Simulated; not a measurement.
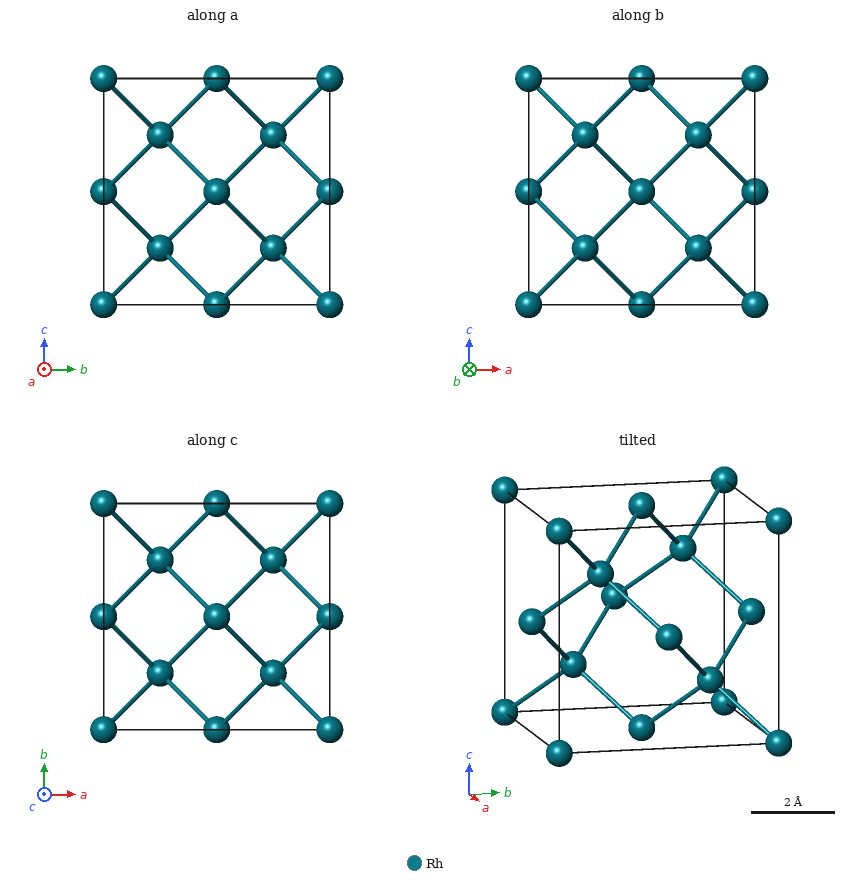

The crystal in a ball-and-stick representation, seen along the a axis, along the b axis, along the c axis and slightly off an axis. Atoms at the boundary of the conventional unit cell (the box) are drawn once for each face, edge or corner they touch.

Lattice parameters: a = 5.5135 Å, b = 5.5135 Å, c = 5.5135 Å, α = 90.000°, β = 90.000°, γ = 90.000°.

Turn the picture into a CIF with its space group and independent sites.

```cif
data_structure
_symmetry_space_group_name_H-M 'F d -3 m :1'
_symmetry_Int_Tables_number 227
_cell_length_a 5.5135
_cell_length_b 5.5135
_cell_length_c 5.5135
_cell_angle_alpha 90.000
_cell_angle_beta 90.000
_cell_angle_gamma 90.000
_cell_volume 167.60
loop_
_atom_site_label
_atom_site_type_symbol
_atom_site_symmetry_multiplicity
_atom_site_Wyckoff_symbol
_atom_site_fract_x
_atom_site_fract_y
_atom_site_fract_z
_atom_site_occupancy
Rh1 Rh 8 a 0.0000 0.5000 0.5000 1
```

Provenance: a structure type filled with this element by a generator (whether the element takes this form wasn't checked). Earlier steps of the study, as a rule a relaxation of our own, may have changed the cell and positions, so they can lie some per cent off the listed ones. It was run through an electronic-structure code as a DFT input.

The run behind this (2 atoms in its input) took 19 s of wall time on one thread of Intel Xeon 6975P-C (Granite Rapids), with a peak memory of 0.54 GiB. Launch command: `dft run input.yaml --threads 1 --pin off --max-ram 2048MiB --backend cpu --events-out ev --progress --plain --runs-dir out`. The host was shared, so the time is rough. The program was a development build.
